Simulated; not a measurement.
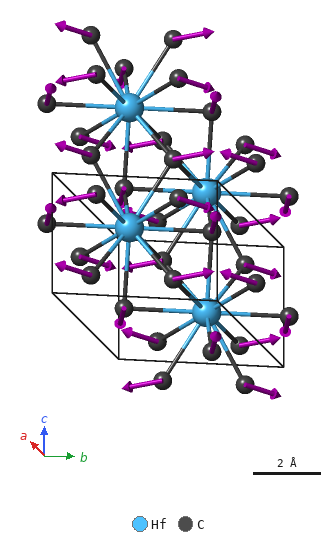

A relaxation of a crystal of HfC3 (built on the Ni3Sn (D0_19)_194 type) (coarse preliminary run). The starting structure is drawn; purple arrows show the displacements (the part carried along by the change of the cell is left out), magnified 3 times.

A ball-and-stick model of the cell of the calculation, repeated 1 × 1 × 2 with one cell outlined, seen from a free direction.

Case: Ni3Sn (D0_19) type (P6_3/mmc, No. 194).

All numbers below come from DFT PBE, scalar-relativistic, plane waves, PAW. Set-up: plane-wave cutoff 420 eV; k-point mesh 6 × 6 × 4; occupations gaussian; smearing width 0.1 eV; no spin polarisation; cell and atoms relaxed; force threshold 0.04 eV/Å; at most 70 steps.

> Which element moves most?

Carbon: up to 0.45 Å, against 0.00 Å for hafnium.

> Describe the change and its energy.

The energy falls by 9.790 eV per cell of the calculation in 11 accepted moves (14 points after the start). The largest force component goes from 0.47 to 0.0025 eV/Å. The pressure goes from −17.62 to 0.01 GPa. The line search rejected the trial step at point 8 of the run, counted from 0. At 2 points the geometry stayed and the basis and grid were re-selected for the new cell (energy shift of 0.227 eV per cell of the calculation at most each time). The largest moves relative to the cell, 0.45 Å, are those of C atoms. Hf stays in place. The drawn cell changes as follows: a = b 4.978 → 4.451 Å (−10.6 %), c 3.996 → 5.144 Å (+28.7 %); the volume changes by +2.9 %. Some distances before and after: C–C 2.494 → 1.448 Å, C–Hf 2.459 → 3.102 Å, C–Hf 2.489 → 2.270 Å. New near contacts form: C–C (2.49 → 1.45 Å). Among the angles between lasting bonds that change: Hf–C–Hf 179.9° → 157.2°, Hf–C–Hf 90.0° → 83.7°, Hf–C–Hf 108.7° → 112.0°. The space group stays P6_3/mmc (No. 194). The run took 2.6 min on 1 thread of AMD EPYC 7R43 64-Core Processor (Zen 3), with other jobs on the host, peak memory 0.45 GiB.

Limits of the set-up: the k-point mesh may be coarse for a cell with partly filled bands.
